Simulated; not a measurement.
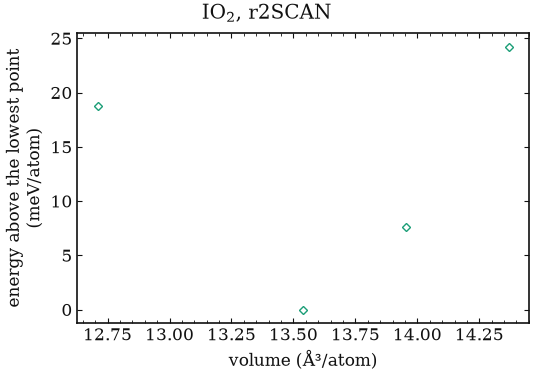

The picture above shows the energy above the lowest point against volume for IO₂, space group Fm-3m (No. 225) (one of a set of cubic test structures, which need not be the stable phase).

Computed with a development build: equation of state of a cubic crystal from periodic Kohn-Sham density functional theory without spin, third-order Birch-Murnaghan fit to the free energies; pressure corrected for the finite basis. Level: r2SCAN.

structure type fluorite; atoms in cell 3; space group number 225; lattice centring face-centred primitive; k mesh 11×11×11; occupation method Fermi–Dirac; occupation width 0.1 eV; wave cutoff 500 eV; datasets soft-1 PAW; density tolerance 1e−07 eV; bands 19; density cutoff ratio 4; search for lower states default.

The point at volume 13.13 Å³/atom is left out of the plot. What does the calculation give there?

```json
{"volume (Å³/atom)": "13.13", "energy above the lowest point (meV/atom)": "3.1"}
```

Note: cubic model structure, not the ambient form.
